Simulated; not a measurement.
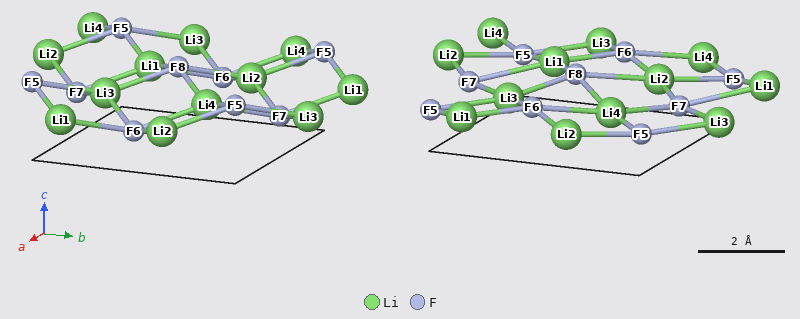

Two geometries of a free-standing layer of LiF (a generated structure, set up in P1) (coarse preliminary run), drawn at one scale. One is the start of a relaxation, the other its converged end. Style: ball-and-stick. Shown: the cell of the calculation, outlined in the plane, without the vacuum, slightly off an axis.

Level of theory: DFT PBE, scalar-relativistic, plane waves, PAW. Set-up: plane-wave cutoff 420 eV; k-point mesh 4 × 4 × 1; occupations gaussian; smearing width 0.1 eV; no spin polarisation; cell and atoms relaxed; force threshold 0.025 eV/Å; at most 60 steps.

### Which of the two is the end point?

The left one is the relaxed one. The largest moves relative to the cell and the layer's centre, 0.63 Å, are those of F5 and F6. F6 goes along the normal (−c). Largest moves by element: F 0.63 Å, Li 0.15 Å. In the plane the drawn cell goes a 5.379 → 5.212 Å (−3.1 %), b 5.399 → 5.213 Å (−3.5 %). Some distances before and after: Li3–F7 2.166 → 1.899 Å, Li1–F7 2.123 → 1.898 Å, Li2–F7 1.745 → 1.899 Å, Li2–F8 2.048 → 1.898 Å. Among the angles between lasting bonds that change: F5–Li2–F8 175.4° → 152.1°, F6–Li1–F7 172.6° → 152.1°, Li2–F5–Li3 171.9° → 152.1°. Over 6 accepted moves (8 points after the start) the energy falls by 58.7 meV per atom. Largest force component: 0.97 eV/Å at the start, 0.0019 eV/Å at the end. The SCF was repeated twice at an unchanged geometry on a basis and grid sized afresh for the cell, which shifted the energy by 1.4 meV per atom at most.

Timing: the PBE cell relaxation behind this (8 atoms in its input) took 2.5 min (wall time) on one thread of Arm Neoverse V2, with a peak memory of 0.64 GiB. Launch command: `dft run input.yaml --threads 1 --pin off --max-ram 2048MiB --backend cpu --events-out ev --progress --plain --runs-dir out`. The host was shared, and the program was a development build.
